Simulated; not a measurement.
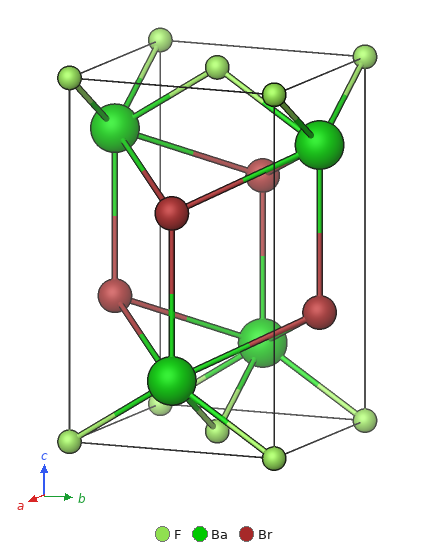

An orthographic ball-and-stick view of the structure, slightly off an axis. The wireframe shows the conventional unit cell.

BaBrF, PbFCl type, space group P4/nmm (No. 129), a = 4.523 Å, b = 4.523 Å, c = 7.479 Å, α = 90.00°, β = 90.00°, γ = 90.00°. The initial geometry was a structure type filled with these elements by a generator (whether the compound takes this form wasn't checked). Earlier steps of the study may have refined or changed the cell and positions. It was the input of a calculation with the program.

This one geometry was computed with an electronic-structure code (DFT, plane waves, PAW) at six levels of theory: LDA, HSE06, PBE with spin-orbit coupling, r2SCAN0, PBE and dielectric-dependent PBE0 (fraction 1/eps_inf of PBE). It was relaxed beforehand with r2SCAN.

Which level gives the highest pressure at this volume, and what does that say about its equilibrium volume?

Answer. Highest: PBE with spin-orbit coupling (1.0 GPa) and PBE (1.0 GPa), which points to the largest equilibrium volume. Lowest, with the smallest volume: LDA (-3.8 GPa). Levels within 0.5 GPa of each other can't be told apart.

How does the band gap change with the level of theory?

Answer. LDA: a gap of 4.65 eV, direct; PBE with spin-orbit coupling: a gap of 4.71 eV, direct; PBE: a gap of 4.89 eV, direct; HSE06: a gap of 6.09 eV, direct; r2SCAN0: a gap of 7.11 eV, direct; dielectric-dependent PBE0 (fraction 1/eps_inf of PBE): a gap of 7.26 eV, direct.

Collect the results in a table.

Answer.
| level | cutoff (eV) | k-mesh of the run's cell | gap (eV) | pressure (GPa) |
| --- | --- | --- | --- | --- |
| LDA | 420 | 6×6×4 | 4.65 | -3.8 |
| HSE06 | 420 | 4×4×2 | 6.09 | 0.3 |
| PBE with spin-orbit coupling | 420 | 6×6×4 | 4.71 | 1.0 |
| r2SCAN0 | 500 | 4×4×2 | 7.11 | -0.4 |
| PBE | 420 | 6×6×4 | 4.89 | 1.0 |
| dielectric-dependent PBE0 (fraction 1/eps_inf of PBE) | 420 | 4×4×2 | 7.26 | 0.0 |

Gaps are taken on the k-mesh, the band path or extra points of each run.

Cost: 6 timed runs behind this (inputs of 6 atoms) took 3.1 to 75 s of wall time each (median 39 s), on 4 threads of Arm Neoverse V1. Among them: LDA single point, 3.1 s; PBE band structure, 5.3 s; HSE06 single point, 53 s; r2SCAN0 single point, 75 s. Launch command: `dft run input.yaml --threads 4 --pin off --max-ram 7372MiB --backend cpu --events-out ev --progress --plain --runs-dir out`. This isn't a like-for-like benchmark. The hosts were shared with other jobs. The program was a development build.
